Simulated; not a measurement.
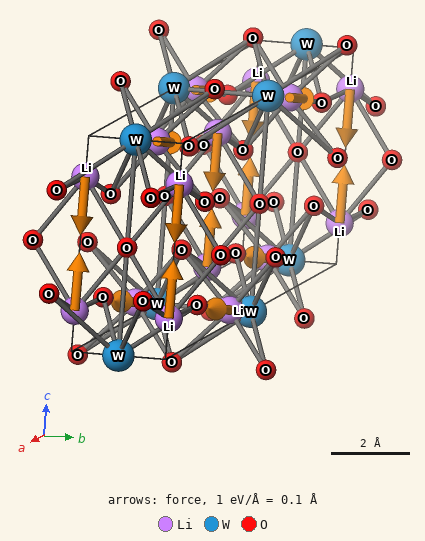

Starting geometry of a crystal of Li4WO5 (built on the Y4CI5-12 type type) with the computed forces as orange arrows. The picture is a ball-and-stick view of the conventional cell (2 times the calculation's cell), seen slightly off an axis. Lengths and directions refer to the drawn axes.

These are results of DFT, PBEsol, plane waves, PAW, not measurements. (plane-wave cutoff 420 eV; k-point mesh 8 × 8 × 4; occupations fermi dirac; smearing width 0.03 eV; no spin polarisation; cell and atoms relaxed; force threshold 0.01 eV/Å; at most 120 steps)

Q: Is this structure relaxed? If not, where do the atoms go?

A: It isn't relaxed: the largest force vector, on Li atoms, is 15.50 eV/Å. The final displacements follow the starting forces only in part (cosine between the two patterns 0.81). The largest moves relative to the cell, 1.80 Å, are those of Li atoms. Largest moves by element: Li 1.80 Å, O 1.17 Å. W stays in place. The volume changes by +7.5 %, with a 12.354 → 10.444 Å (−15.5 %), b 2.604 → 2.596 Å (−0.3 %), c 5.599 → 7.934 Å (+41.7 %), β 102.9° → 118.7°. Some distances before and after: Li–Li 2.124 → 5.470 Å, Li–Li 5.456 → 2.517 Å, Li–Li 2.299 → 4.868 Å, Li–O 4.848 → 2.350 Å. New near contacts form: Li–O (4.85 → 2.35 Å). Near contacts open: Li–O (2.02 → 3.05 Å). Among the angles between lasting bonds that change: Li–O–Li 167.2° → 74.2°, O–Li–O 157.6° → 72.2°, Li–O–W 77.0° → 143.5°. The space group stays C2/m (No. 12). Over 30 accepted moves (35 points after the start) the energy falls by 4559 meV per atom. Largest force component: 15 eV/Å at the start, 0.0021 eV/Å at the end. Pressure: 50.50 GPa at the start and 0.02 GPa at the end. The line search rejected the trial step at point 16 of the run, counted from 0. The SCF was repeated 4 times at an unchanged geometry on a basis and grid sized afresh for the cell, which shifted the energy by 84.1 meV per atom at most.

Run time: the PBEsol relaxation behind this (10 atoms in its input) took 2.8 min of wall time on 4 threads of Arm Neoverse V1, with a peak memory of 0.59 GiB. The command was `dft run input.yaml --threads 4 --pin off --max-ram 4608MiB --backend cpu --events-out ev --progress --plain --runs-dir out`. The host was shared, so the time is rough. The program was a development build.
